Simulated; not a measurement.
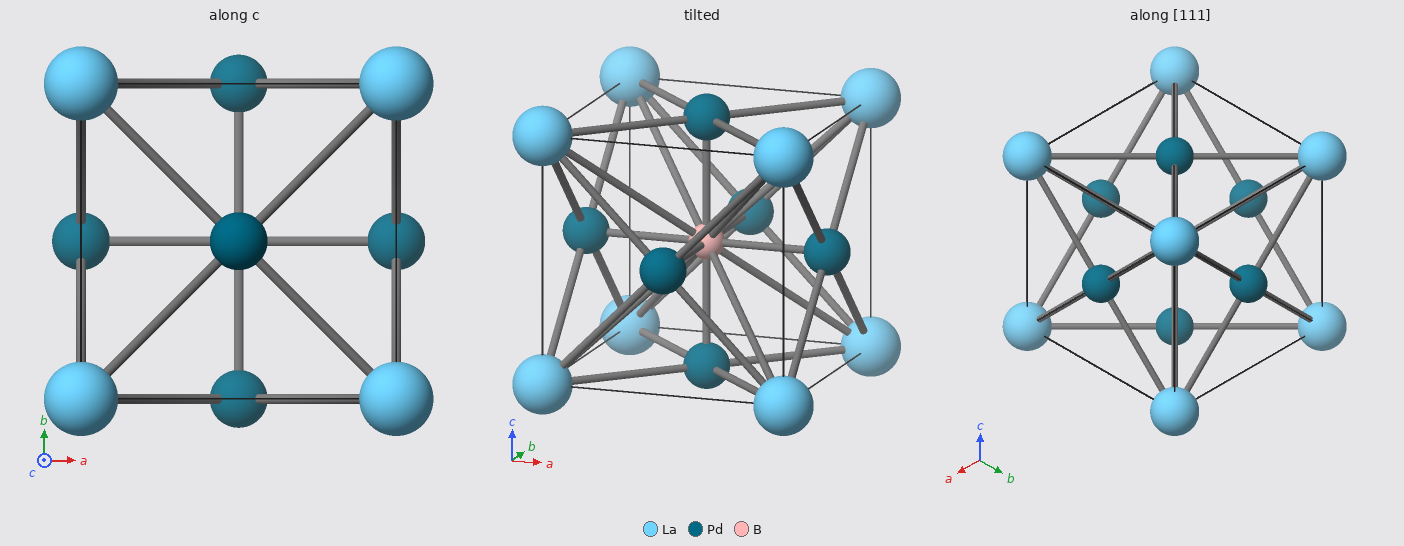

An orthographic ball-and-stick view of the structure, along the c axis, slightly off an axis and along [111]. The conventional unit cell is outlined; an atom on or near a face, edge or corner is repeated at each equivalent position.

Formula?

Answer. LaBPd3. The cell holds 1 La, 1 B, 3 Pd, counting shared atoms by their share.

To which lattice type does it belong?

Answer. Primitive cubic.

Which of the 230 space groups is it?

Answer. Pm-3m (No. 221), with La on 1a, Pd on 3c and B on 1b.

Which known structure type is this?

Answer. Cubic antiperovskite.

Describe the bonded network.

Answer. The bonds build a three-dimensional framework.

It derives from a structure type known for this compound. Earlier steps of the study may have refined or changed the cell and positions. A calculation with the program used it as input.

At this level of theory the cell isn't at rest (compressed, at 31 GPa), so its distances can differ from those at equilibrium, the more so the softer the solid.

The PBE single point with spin-orbit coupling behind this (5 atoms in its input) needed 1.7 min of wall time on 8 threads of Arm Neoverse V1, with a peak memory of 2.4 GiB. The host was shared with other jobs. The program was a development build.
